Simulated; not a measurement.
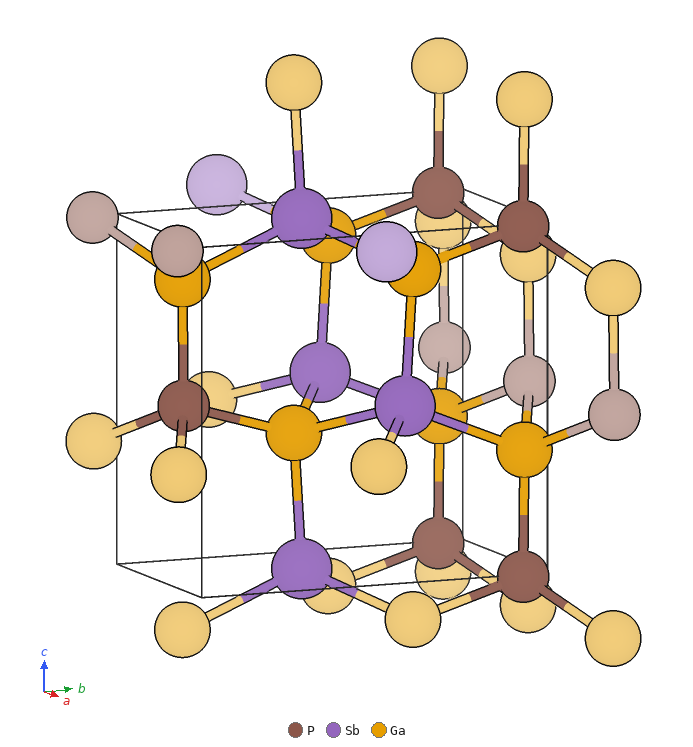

The structure above is drawn in ball-and-stick style and viewed slightly off an axis. The frame is the conventional unit cell; atoms at its boundary are shown with their periodic copies. Atoms outside the box are added where they are bonded to one inside, in fainter colours.

Ga$_{2}$SbP, space group Pmn2_1 (No. 31), a = 4.08 Å, b = 7.09 Å, c = 6.70 Å, α = 90.00°, β = 90.00°, γ = 90.00°.

Computational set-up: difference of finished runs, DFT, r2SCAN, plane waves, PAW, a kinetic-energy cutoff of 500 eV.

What does the calculation say: metal or gapped?

A semiconductor at this level, with a gap of 0.20 eV.

Its origin is a structure type filled with these elements by a generator (whether the compound takes this form wasn't checked). Earlier steps of the study, as a rule a relaxation of our own, may have changed the cell and positions, so they can lie some per cent off the listed ones. An electronic-structure calculation with the program was run on it.
